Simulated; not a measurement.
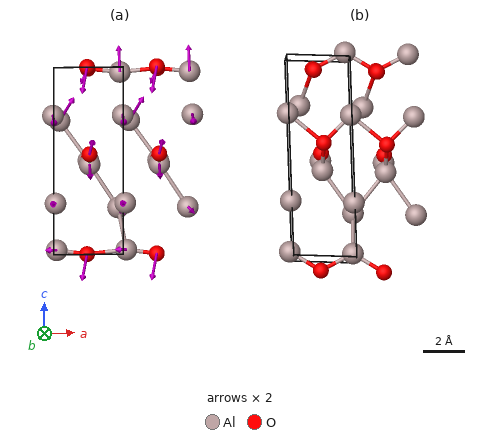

The structure of solid Al$_{2}$O (a generated structure, set up in P1) (coarse preliminary run) before (left) and after (right) a relaxation, at one scale. The purple arrows give the displacements (the part carried along by the change of the cell is left out), magnified 2 times.

A ball-and-stick model of the cell of the calculation, repeated 2 × 1 × 1 with one cell outlined, seen along the b axis.

Method: DFT PBE, scalar-relativistic, plane waves, PAW.

Input
```yaml
crystal:
  lattice:
    - [0.0015483999, -3.4302248658, -0.0174423244]
    - [-6.8962539682, 0.0030967998, 0.1395234805]
    - [0.1880874759, -0.047026963, -9.2183583515]
  atoms:
    - { symbol: Al, position: [1.0831694255, 0.9817285968, 0.7152170293] }
    - { symbol: Al, position: [0.9893194129, 0.4967990523, 0.7431767134] }
    - { symbol: Al, position: [0.0254131056, 1.030127258, 0.274057586] }
    - { symbol: Al, position: [0.923102778, 0.5150795409, 0.2496879444] }
    - { symbol: Al, position: [0.5143142745, 0.5053387675, 0.4805106871] }
    - { symbol: Al, position: [0.4972376543, -0.0351978353, 0.501534294] }
    - { symbol: Al, position: [0.9484165377, 0.7502319611, -0.0265212559] }
    - { symbol: Al, position: [1.0420016731, 0.2507430883, 0.0240599723] }
    - { symbol: O, position: [0.4865598689, 0.7317285575, -0.0078713193] }
    - { symbol: O, position: [0.4781818509, 0.2624395554, 0.0019436108] }
    - { symbol: O, position: [0.4981515572, 0.7416942195, 0.5086083277] }
    - { symbol: O, position: [0.5141318614, 0.269287238, 0.5355964102] }
basis:
  ecutwfc: 420
kpoints:
  mp_grid: { grid: [6, 4, 4] }
hamiltonian:
  xc: pbe
scf:
  occupations: { method: gaussian, width: 0.2 }
  lower_state_search: "off"
output:
  forces: true
  stress: true
  eigenvalues: true
relax:
  adjacent_minimum: "off"
  f_tol: 0.025
  max_steps: 60
  cell: { stress_tol: 0.25 }
```

Run as
```bash
dft run input.yaml --threads 1 --pin off --max-ram 2560MiB --backend cpu --events-out ev --progress --plain --runs-dir out
```

Summarise the run.

Answer. The run was cut off at its time limit before the relaxation converged, so the last structure is only a point on the way. The largest moves relative to the cell, 0.81 Å, are those of Al1 and O10. Al1 goes along [2 −1 1]. Largest moves by element: Al 0.81 Å, O 0.80 Å. Cell: a 3.430 → 3.109 Å (−9.4 %), b 6.898 → 6.236 Å (−9.6 %), c 9.220 → 9.908 Å (+7.5 %), α 92.3° → 97.1°, β 89.4° → 93.6°, γ 90.1° → 91.7°. Volume −12.8 %. Some distances before and after: Al1–O10 3.497 → 2.186 Å, Al1–O9 3.441 → 2.357 Å, Al2–O12 2.932 → 1.905 Å, Al2–O12 (another image) 3.010 → 2.301 Å. New near contacts form: Al1–O10 (3.50 → 2.19 Å), Al2–O12 (2.93 → 1.91 Å). Among the angles between lasting bonds that change: O11–Al5–O12 153.8° → 102.2°, O10–Al8–O10 165.0° → 119.8°, Al8–O10–Al8 165.0° → 119.8°. The space group stays P1 (No. 1). The energy falls by 7.096 eV per cell of the calculation in 8 geometry steps. The largest force component goes from 9.8 to 0.92 eV/Å. Pressure: 5.49 GPa at the start and −0.98 GPa at the end. The run took 5.9 min on 1 thread of Arm Neoverse V1, on a shared host, peak memory 0.58 GiB.
